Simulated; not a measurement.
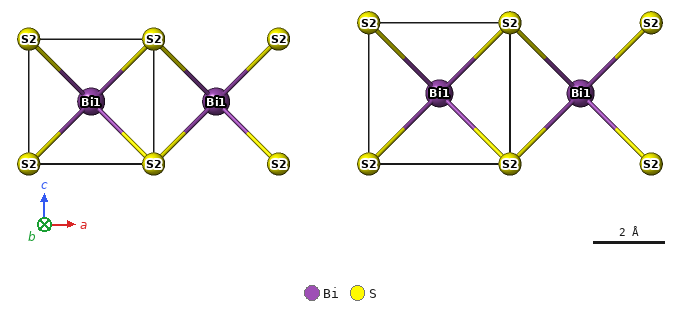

Two geometries of crystalline BiS (a generated structure, set up in Pm-3m), drawn at one scale. One is the start of a relaxation, the other its converged end. A ball-and-stick model of the cell of the calculation, repeated 2 × 1 × 1 with one cell outlined, seen along the b axis.

Theory: Kohn-Sham DFT of a periodic cell, HSE06, built-in PAW. Set-up: plane-wave cutoff 420 eV; k-point mesh 4 × 4 × 4; occupations fermi-dirac; smearing width 0.05 eV; no spin polarisation; cell and atoms relaxed; force threshold 0.01 eV/Å; at most 40 steps.

### Which geometry has the lower energy?

The left one is the relaxed one. The run lets cell and atoms move. The energy falls by 561 meV per atom in 5 accepted moves (6 points after the start). All forces vanish by symmetry, so only the cell relaxes. Pressure: −13.22 GPa at the start and −0.01 GPa at the end. The SCF was repeated once at an unchanged geometry on a basis and grid sized afresh for the cell, which shifted the energy by 1.1 meV per atom at most. The atoms keep their places relative to the cell (all moves are under 0.005 Å). The volume changes by −30.8 %, with a = b = c 4.003 → 3.540 Å (−11.6 %). Some distances before and after: Bi1–S2 3.467 → 3.066 Å. The space group stays Pm-3m (No. 221). Cost: 42 s on 1 × NVIDIA H100 80GB HBM3 with 2 threads of AMD EPYC 7R13 Processor (Zen 3), with other jobs on the host, peak memory 1.8 GiB.

Limits of the set-up: the k-point mesh may be coarse for a cell with partly filled bands.
